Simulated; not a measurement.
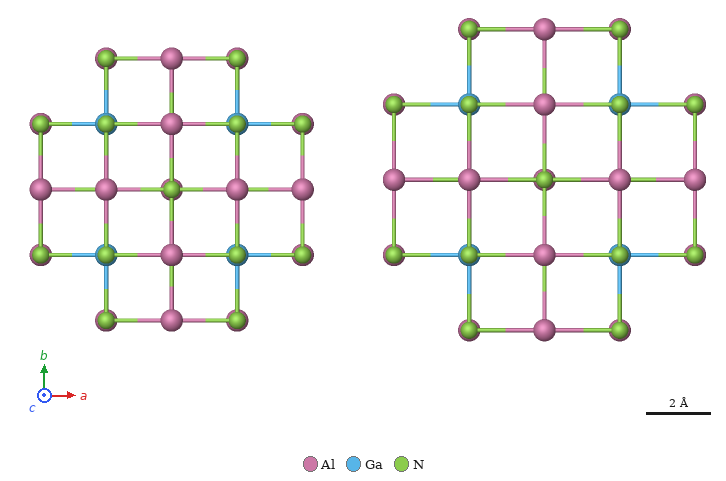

Two geometries of solid Al3GaN4 (a generated structure, set up in Pm-3m) (coarse preliminary run), drawn at one scale. One is the start of a relaxation, the other its converged end. Style: ball-and-stick. Shown: the cell of the calculation, along the c axis.

All numbers below come from DFT PBE, scalar-relativistic, plane waves, PAW. Settings: plane-wave cutoff 420 eV; k-point mesh 4 × 4 × 4; occupations gaussian; smearing width 0.1 eV; no spin polarisation; cell and atoms relaxed; force threshold 0.04 eV/Å; at most 70 steps.

**Which of the two is the end point?**

The left one is the relaxed one. The energy falls by 6.730 eV per cell of the calculation in 5 accepted moves (7 points after the start). All forces vanish by symmetry, so only the cell relaxes. The pressure goes from −40.63 to −0.01 GPa. The SCF was repeated twice at an unchanged geometry on a basis and grid sized afresh for the cell, which shifted the energy by 21.0 meV per cell of the calculation at most. No atom moves by more than 0.005 Å relative to the cell. Cell: a = b = c 4.741 → 4.125 Å (−13.0 %). Volume −34.1 %. Near-neighbour distances that change, for instance: Al–N 2.370 → 2.063 Å, Ga–N 2.370 → 2.063 Å. The space group stays Pm-3m (No. 221). Cost: 37 s on 1 thread of Intel(R) Xeon(R) Processor @ 2.50GHz (Skylake/Cascade Lake), with other jobs on the host, peak memory 0.39 GiB.
